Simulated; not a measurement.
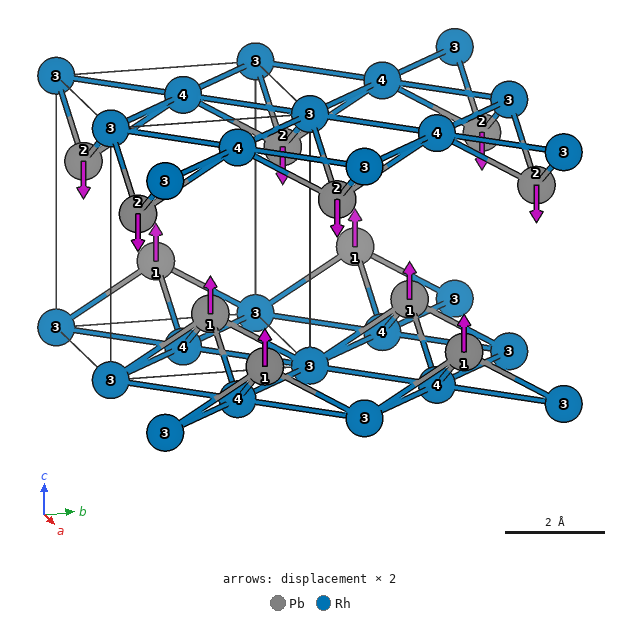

This is a relaxation of a crystal of RhPb (a generated structure, set up in P4/nmm). The starting structure is drawn; purple arrows show the displacements (the part carried along by the change of the cell is left out), magnified 2 times.

A ball-and-stick model of the cell of the calculation, repeated 2 × 2 × 1 with one cell outlined, seen slightly off an axis.

The start is a swapped structure.

Method: DFT, PAW plane waves, r2SCAN.

The input:
```yaml
crystal:
  lattice:
    - [4.193864, 0.0, 0.0]
    - [0.0, 4.193864, 0.0]
    - [0.0, 0.0, 5.299312]
  atoms:
    - { symbol: Pb, position: [0.0, 0.5, 0.2351] }
    - { symbol: Pb, position: [0.5, 0.0, 0.7649] }
    - { symbol: Rh, position: [0.0, 0.0, 0.0] }
    - { symbol: Rh, position: [0.5, 0.5, 0.0] }
  symmetry: { tolerance: 0.0003 }
kpoints:
  mp_grid: { grid: [6, 6, 6], shift: [0, 0, 0] }
magnetization:
  spin_polarized: false
scf:
  occupations: { method: gaussian, width: 0.0317 }
  lower_state_search: "off"
hamiltonian:
  pseudopotentials: { kind: paw }
  xc: r2scan
basis:
  ecutwfc: 500
  fft_grid_basis: typed
relax:
  max_steps: 80
  cell: { p_target: 0.0 }
output:
  forces: true
  stress: true
  eigenvalues: true
  bader: true
  populations: true
  elf: true
  write_potential: true
  volumetric_format: npy
  dos:
    e_range: [-12, 8]
    de: 0.05
    projected: { site_lists: { Pb: [Pb], Rh: [Rh] } }
checkpoint:
  read: saved_state
```

Run as
```bash
dft run input.yaml --threads 2 --pin off --max-ram 2560MiB --backend cpu --events-out ev --progress --plain --runs-dir out
```

What did the optimiser do to the structure, and how much energy did it gain?

Over 14 accepted moves (16 points after the start) the energy falls by 642 meV per atom. The largest force component goes from 5.1 to 0.0011 eV/Å. Pressure: 26.96 GPa at the start and 0.00 GPa at the end. The SCF was repeated twice at an unchanged geometry on a basis and grid sized afresh for the cell, which shifted the energy by 3.7 meV per atom at most. The largest moves relative to the cell, 0.41 Å, are those of Pb1 and Pb2. Pb1 goes along +c. Rh stays in place. The volume changes by +4.8 %, with a = b 4.194 → 3.766 Å (−10.2 %), c 5.299 → 6.890 Å (+30.0 %). Near-neighbour distances that change, for instance: Pb1–Rh3 2.439 → 2.769 Å, Rh3–Rh4 2.966 → 2.663 Å. Bond angles that change, for instance: Rh3–Pb1–Rh3 118.6° → 85.7°, Rh3–Pb1–Rh4 74.9° → 57.5°. The space group stays P4/nmm (No. 129).

Run time: the run behind this (4 atoms in its input) took 3.7 min (wall time) on 2 threads of Arm Neoverse V2, with a peak memory of 0.69 GiB. The host was shared with other jobs. The program was a development build.
